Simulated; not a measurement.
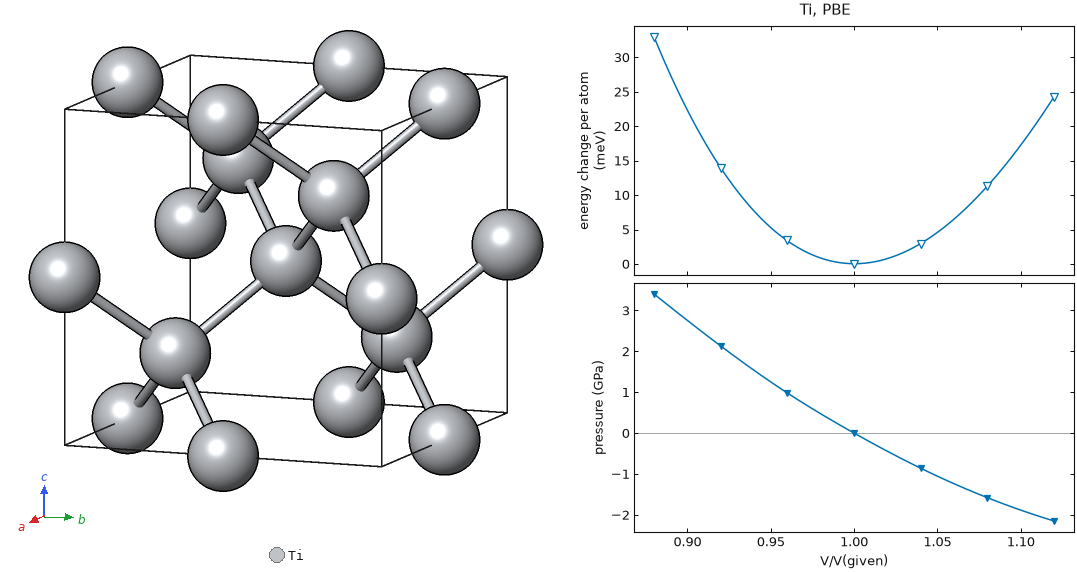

The figure shows the energy change per atom and pressure against V/V(given) for Ti, space group Fd-3m (No. 227). The conventional cell is drawn beside the plot.

Cell as given: a = 4.265 Å, b = 4.265 Å, c = 4.265 Å, α = 60.00°, β = 60.00°, γ = 60.00°; 2 atoms.

Method: plane-wave DFT, scalar-relativistic PAW made under PBE with cores redone for the functional, no dispersion; the given relaxed cell is scaled uniformly, energy at zero smearing counts from the unscaled cell, pressure at the given Fermi-Dirac smearing is positive in compression. Level: PBE, spin-polarised. The state reached is ferromagnetic.

wave cutoff 420 eV; smearing width 0.05 eV; k mesh 10×10×10.

V(given) is 27.42 Å³/atom.

The numbers behind the figure:

| V/V(given) | energy change per atom (meV) | pressure (GPa) |
| --- | --- | --- |
| 0.88 | 32.94 | 3.40 |
| 0.92 | 13.90 | 2.13 |
| 0.96 | 3.43 | 0.98 |
| 1.00 | 0.00 | 0.00 |
| 1.04 | 2.93 | −0.86 |
| 1.08 | 11.39 | −1.58 |
| 1.12 | 24.28 | −2.15 |

Note: search for a lower magnetic state is off.

Time and hardware: 7 timed runs behind this (PBE equation of state; inputs of 2 atoms) took 3.1 to 4.7 s of wall time each (median 3.9 s), on 2 threads of Arm Neoverse V1. Launch command: `dft run input.yaml --threads 2 --pin off --max-ram 6144MiB --backend cpu --events-out ev --progress --plain --runs-dir out`. The hosts were shared, and the program was a development build.
